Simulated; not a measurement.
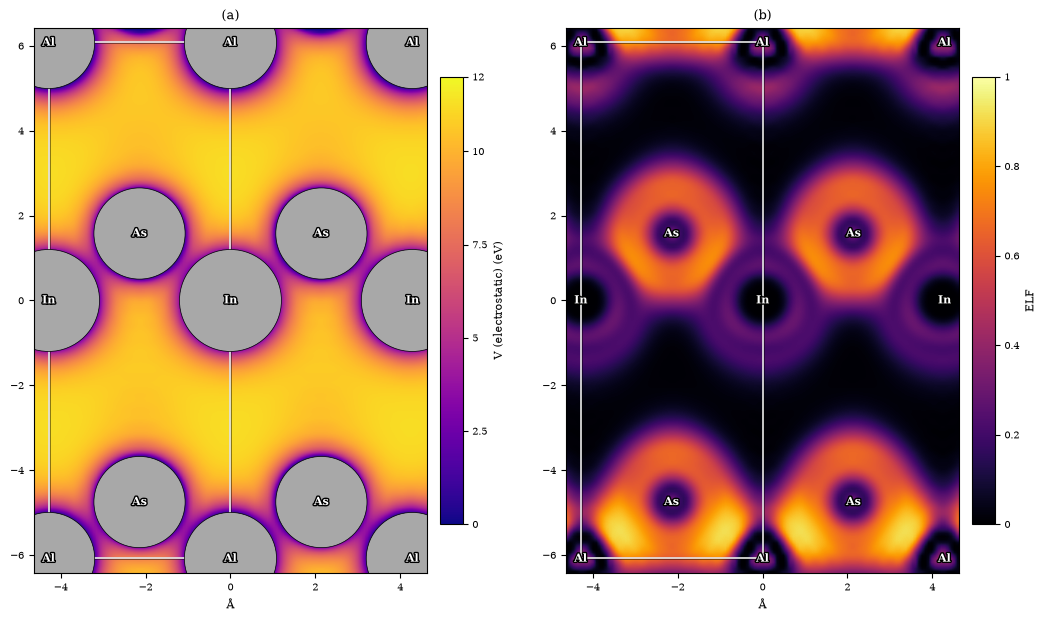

AlIn₃As₄. (a) electrostatic potential energy of an electron; (b) ELF on the (100) plane of the conventional cell. Grey discs cover the atomic cores in the potential map.

Space group P-4m2; a structure generated by program, which may or may not match a known phase.

These are results of DFT PBE, scalar-relativistic, plane waves, PAW, not measurements.

The calculation's input:

```
crystal:
  lattice:
    - [4.2856977, 0.0, 0.0]
    - [0.0, 4.2856977, 0.0]
    - [0.0, 0.0, 12.1589052]
  atoms:
    - { symbol: Al, position: [0.5, 0.5, 0.5] }
    - { symbol: In, position: [0.0, 0.0, 0.740484] }
    - { symbol: In, position: [0.5, 0.5, 0.0] }
    - { symbol: In, position: [0.0, 0.0, 0.259516] }
    - { symbol: As, position: [0.5, 0.0, 0.12977] }
    - { symbol: As, position: [0.0, 0.5, 0.39064] }
    - { symbol: As, position: [0.5, 0.0, 0.60936] }
    - { symbol: As, position: [0.0, 0.5, 0.87023] }
basis:
  ecutwfc: 420
kpoints:
  mp_grid: { grid: [10, 10, 4] }
hamiltonian:
  xc: pbe
scf:
  occupations: { method: gaussian, width: 0.1 }
output:
  forces: true
  stress: true
  eigenvalues: true
  write_density: true
  write_potential: true
  elf: true
  volumetric_format: npy
relax:
  adjacent_minimum: "off"
  f_tol: 0.01
  max_steps: 80
  cell: { stress_tol: 0.05 }
```

Run with:

```sh
dft run input.yaml --threads 4 --pin off --max-ram 8192MiB --backend cpu --events-out ev --progress --plain --runs-dir out
```

Below, planes, directions and counts refer to the conventional cell (a = 4.29 Å, b = 4.29 Å, c = 12.16 Å, α = 90.00°, β = 90.00°, γ = 90.00°).

**What do the fields say about this system?**

- The plane passes through Al, In and As nuclei.
- Al–As (2.52 Å): the ELF peaks at about 0.90 between the atoms.
- In–As (2.66 Å): the ELF peaks at about 0.75 between the atoms.
- Outside the cores the potential energy rises away from the atoms and is highest about 2.6 Å from the nearest atoms; its zero is arbitrary.

Timing: the PBE cell relaxation behind this (8 atoms in its input) took 56 s of wall time on 4 threads of Arm Neoverse V1, with a peak memory of 1 GiB. The host was shared, so the time is rough. The program was a development build.
